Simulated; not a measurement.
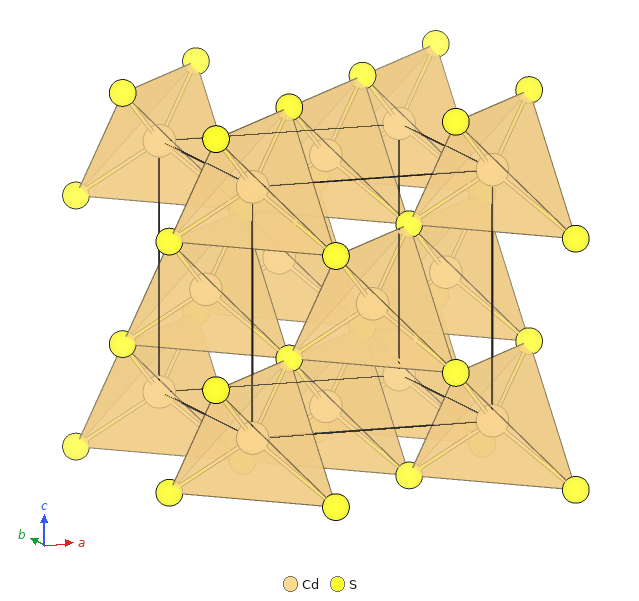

Polyhedral drawing of the structure, looking slightly off an axis. The drawn cell (a repeat of the simulation cell) is drawn as a box. Some atoms of the next cells are drawn as well.

CdS, a = 5.879 Å, b = 5.879 Å, c = 5.878 Å, α = 90.00°, β = 90.00°, γ = 90.94°. Strictly the space group is Imm2 (No. 44, within 0.01 Å). It is a distorted form of a face-centred cubic structure, space group F-43m (No. 216) within 0.25 Å: zinc blende (sphalerite type). The cell started as a structure type filled with these elements by a generator (whether the compound takes this form wasn't checked). The cell was then strained or its atoms displaced on purpose. It went into a calculation with the program.

This one geometry was computed with an electronic-structure code (DFT, plane waves, PAW) at three levels of theory: r2SCAN, PBE and HSE06. It was relaxed with r2SCAN and then strained.

Question: How does the band gap change with the level of theory?

Answer: PBE: a gap of 1.06 eV, direct; r2SCAN: a gap of 1.51 eV, direct; HSE06: a gap of 2.07 eV, direct.

Question: Collect the results in a table.

Answer:
| level | cutoff (eV) | k-mesh of the run's cell | gap (eV) | pressure (GPa) |
| --- | --- | --- | --- | --- |
| r2SCAN | 500 | 8×8×8 | 1.51 | 0.0 |
| PBE | 420 | 8×8×8 | 1.06 | 1.4 |
| HSE06 | 420 | 6×6×6 | 2.07 | 0.2 |

Gaps are taken on the k-mesh or band path of each run.

Wall-clock times with 2 atoms in the input: PBE single point, 2.4 s; r2SCAN single point, 6 s; HSE06 single point, 57 s. They ran on 4 threads (processor not recorded). This isn't a like-for-like benchmark. The program was a development build.
